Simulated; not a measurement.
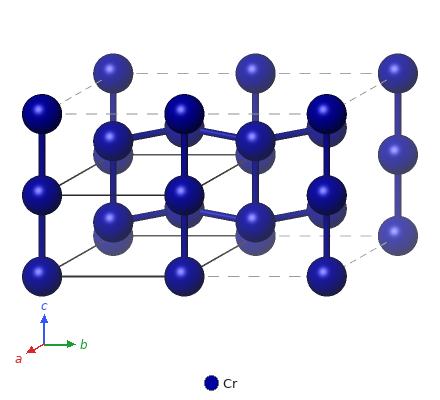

The structure, seen along [211]; the drawing may span several cells.

Structure (in its standard cell), the input geometry of an electronic-structure calculation (not necessarily at equilibrium); the starting structure was generated, so it need not be a known form of this composition:

```cif
data_structure
_symmetry_space_group_name_H-M 'P6/mmm'
_symmetry_Int_Tables_number 191
_cell_length_a 4.1239
_cell_length_b 4.1239
_cell_length_c 2.4904
_cell_angle_alpha 90.000
_cell_angle_beta 90.000
_cell_angle_gamma 120.000
_cell_volume 36.68
loop_
_atom_site_label
_atom_site_type_symbol
_atom_site_symmetry_multiplicity
_atom_site_Wyckoff_symbol
_atom_site_fract_x
_atom_site_fract_y
_atom_site_fract_z
_atom_site_occupancy
Cr1 Cr 1 a 0.00000 0.00000 0.00000 1
Cr2 Cr 2 d 0.33333 0.66667 0.50000 1
```

Predict the [211] zone-axis pattern (80 kV, kinematic, B = 0.5 Å²).

Answer. The spots form a centred rectangular net (close to hexagonal) whose two shortest vectors correspond to d = 2.06 Å and 2.04 Å, 60.3° apart. They are -1 2 0 and -1 1 1. The pattern has symmetry 2mm. Reflections such as 1 0 -2, 0 2 -2, 2 -2 -2 are allowed by the space group alone, but for these atoms absent or too weak to see.

Strongest reflections with d > 0.80 Å, one of each family (|F|² from tabulated Gaussian fits of the electron scattering factors, times a small damping for the curvature of the Ewald sphere):

```json
{"hkl": "1 -2 0", "d (Å)": "2.062", "I (strongest = 100)": "100"}
{"hkl": "1 -1 -1", "d (Å)": "2.043", "I (strongest = 100)": "44"}
{"hkl": "2 -4 0", "d (Å)": "1.031", "I (strongest = 100)": "18"}
{"hkl": "2 -3 -1", "d (Å)": "1.187", "I (strongest = 100)": "12"}
```

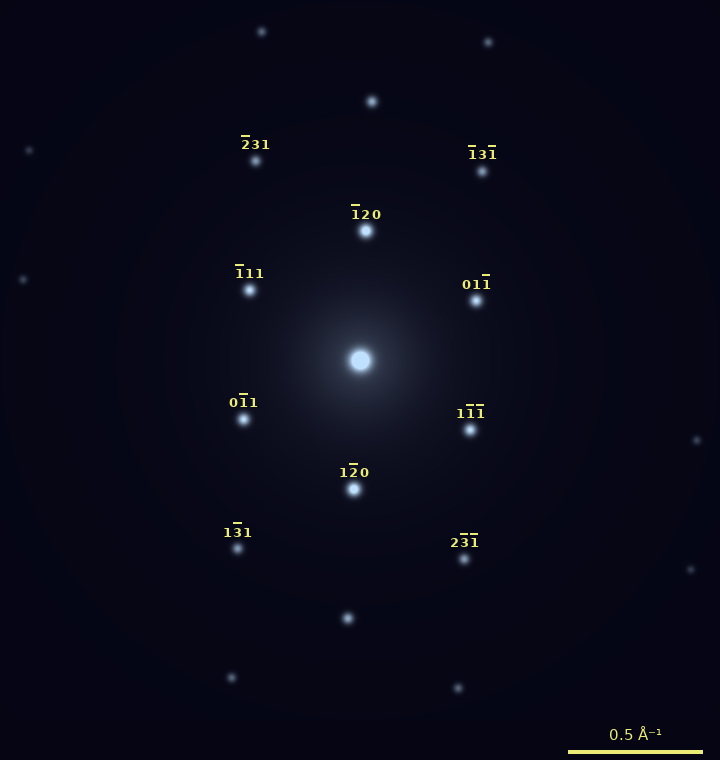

Calculated pattern, seen from the source side with [211] pointing towards the source.

Run time: the run behind this (3 atoms in its input) needed 10 min on one thread of Intel Xeon Platinum 8259CL (Skylake/Cascade Lake). The command was `dft run input.yaml --threads 1 --pin off --max-ram 3584MiB --backend cpu --events-out ev --progress --plain --runs-dir out`. The host was shared, and the program was a development build.
